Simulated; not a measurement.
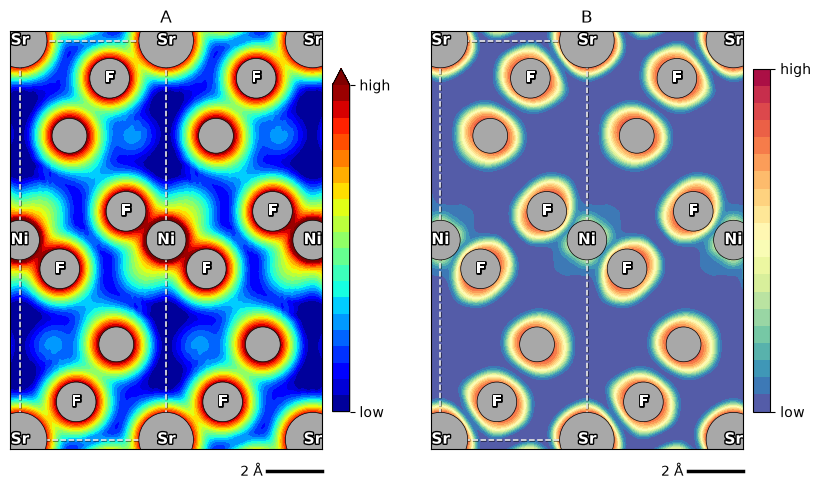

SrNiF6: 2 fields on the (010) plane of the conventional cell, with unlabelled colour scales. Grey discs cover the atomic cores.

Space group R-3; a cell that goes back to a database of computed crystals (as listed there, or changed since), not necessarily the ambient phase; a generated structure, not necessarily the stable one; computed without spin polarisation.

Level of theory: DFT PBE, scalar-relativistic, plane waves, PAW.

Question: The panels show electron localisation function and valence pseudo-density in some order. Assign them.

Answer: Panel A: valence pseudo-density. Panel B: electron localisation function. From the grid: Ni–F (1.80 Å): the density is about 0.85 e/Å³ at the midpoint; the ELF peaks at about 0.75 in the valence shell of F, 0.6 Å from its nucleus, and is about 0.25 at the midpoint; no localised pair shows between them. Sr–F (2.48 Å): ρ is about 0.23 e/Å³ halfway; the ELF is about 0.10 at the midpoint: a largely ionic contact.

Run time: the PBE cell relaxation behind this (8 atoms in its input) took 50 s of wall time on 3 threads of Intel Xeon at 2.7 GHz, with a peak memory of 0.57 GiB. The host was shared, and the program was a development build.
